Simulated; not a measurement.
LuAs (space group Fm-3m, No. 225): the input geometry of an electronic-structure calculation (not necessarily at equilibrium); the starting structure was generated, so it need not be a known form of this composition.

```
Lu As
1.0
     5.67857    0.00000    0.00000
     0.00000    5.67857    0.00000
     0.00000    0.00000    5.67857
Lu As
4 4
Direct
  0.00000 0.00000 0.00000
  0.00000 0.50000 0.50000
  0.50000 0.00000 0.50000
  0.50000 0.50000 0.00000
  0.50000 0.00000 0.00000
  0.50000 0.50000 0.50000
  0.00000 0.00000 0.50000
  0.00000 0.50000 0.00000
```

Describe the stacking along [111], with columns A (0, 0), B (1/3, 2/3), C (2/3, 1/3) of the hexagonal mesh spanned by (a − b)/2 and (b − c)/2.

Lu(A) – As(C) – Lu(B) – As(A) – Lu(C) – As(B) (six layers in 9.84 Å).

As layers alone: CAB, the cubic close-packed type.

Lu: three octahedral sites in each hexagonal cell.

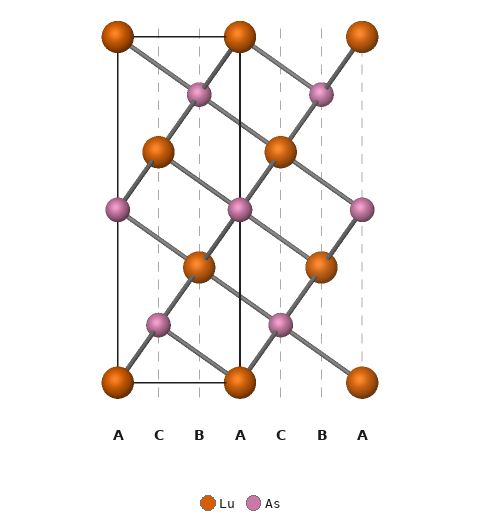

The picture looks along a close-packed row of the hexagonal mesh; [111] points upwards. The dashed lines mark the three columns A (0, 0), B (1/3, 2/3) and C (2/3, 1/3). The box is the hexagonal cell of the face-centred cubic lattice. The sequence starts with the first layer at or above the cell's origin.

Run time: the r2SCAN single point behind this (2 atoms in its input) needed 1.2 s (wall time) on 4 threads of Arm Neoverse V2. The command was `dft run input.yaml --threads 4 --pin off --max-ram 3686MiB --backend cpu --events-out ev --progress --plain --runs-dir out`. The host was shared with other jobs. The program was a development build.
